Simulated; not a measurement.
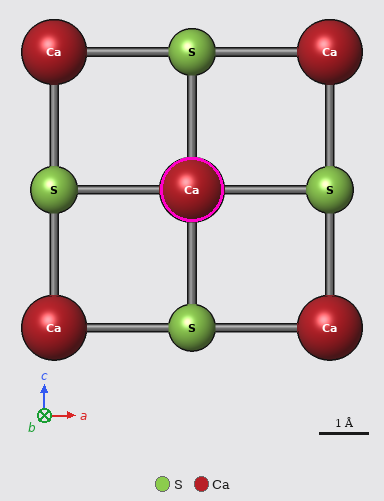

Perfect CaS. Style: ball-and-stick. Shown: the atoms within 5.4 Å of one point, in a slice 4.2 Å thick across the line of sight, along the b axis.

Computed with an electronic-structure code, DFT, PBEsol, PAW, plane waves. (plane-wave cutoff 420 eV; k-point mesh 1 × 1 × 1; mesh shifted by (0.25, 0.25, 0.25); collinear spin) Fermi-Dirac smearing of 0.01 eV. A uniform background neutralises the charged cell. The axes drawn are those of the host's conventional cell.

A calcium atom is replaced by sodium at the ringed place, in charge state +1. The supercell has 64 sites, and the atoms are relaxed at the host's cell.

Predict the relaxed surroundings of the defect.

In the host the Ca atom has 6 S at 2.82 Å; the Na atom ends with 6 S at 2.87 Å. Of the host's atoms, a sulfur atom moves furthest from its site, by 0.05 Å. The cell's net moment is 1.87 μB.

The relaxed defect, seen from the same direction:

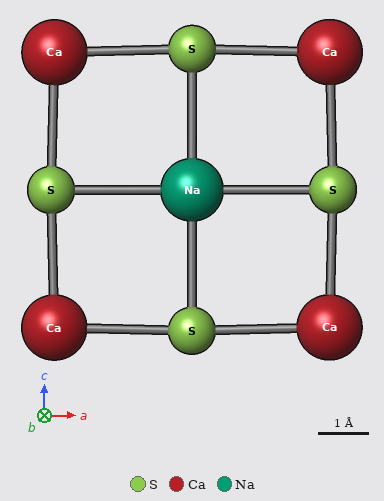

Limits of the set-up: the cell is charged, on a uniform background, and energies carry no finite-size correction.

Time and hardware: the PBEsol relaxation behind this (64 atoms in its input) took 4.5 s of wall time on one NVIDIA GB200 GPU, with 8 threads of Arm Neoverse V2. The machine was shared, and the program was a development build.
